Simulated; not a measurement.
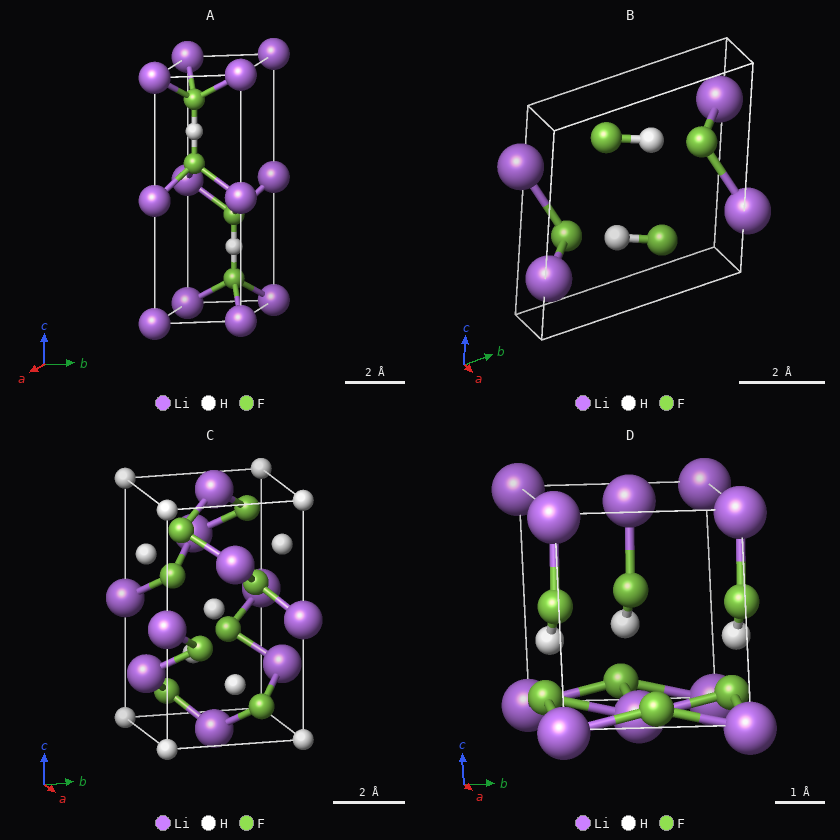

Four structures of LiHF₂, each relaxed to rest (conventional cells in solid outline, small ones repeated, each panel with its own scale). Method: DFT, PBEsol, plane waves, PAW, without spin polarisation.

> Name the structure in each panel.

A: delafossite (2H) type, P6_3/mmc; B: 8 atoms a cell on a primitive triclinic lattice, P-1; C: chalcopyrite, I-42d; D: 8 atoms a cell on a base-centred monoclinic lattice, Cm.

> Rank them by energy, lowest first.

A, then B (+21 meV/atom), D (+82 meV/atom) and C (+426 meV/atom), energies at zero smearing.

> Collect the results in a table.

| panel | structure | E − E(lowest) (meV/atom) | volume (Å³/atom) | gap (eV) |
| --- | --- | --- | --- | --- |
| A | P6_3/mmc | 0 | 8.5 | 8.12 |
| B | P-1 | 21 | 9.8 | 7.71 |
| D | Cm | 82 | 8.6 | 7.97 |
| C | I-42d | 426 | 7.2 | 6.51 |

Some of these may be structure types tried for this composition rather than known phases, and the most stable form need not be among them. Gaps are taken on the k-mesh, the band path or extra points of each run.

Cost: 4 timed runs behind this (PBEsol relaxation; inputs of 8 atoms) took 11 s to 8.1 min of wall time each, on 2 to 4 threads of various AMD EPYC and Arm Neoverse processors. The hosts were shared, and the program was a development build.
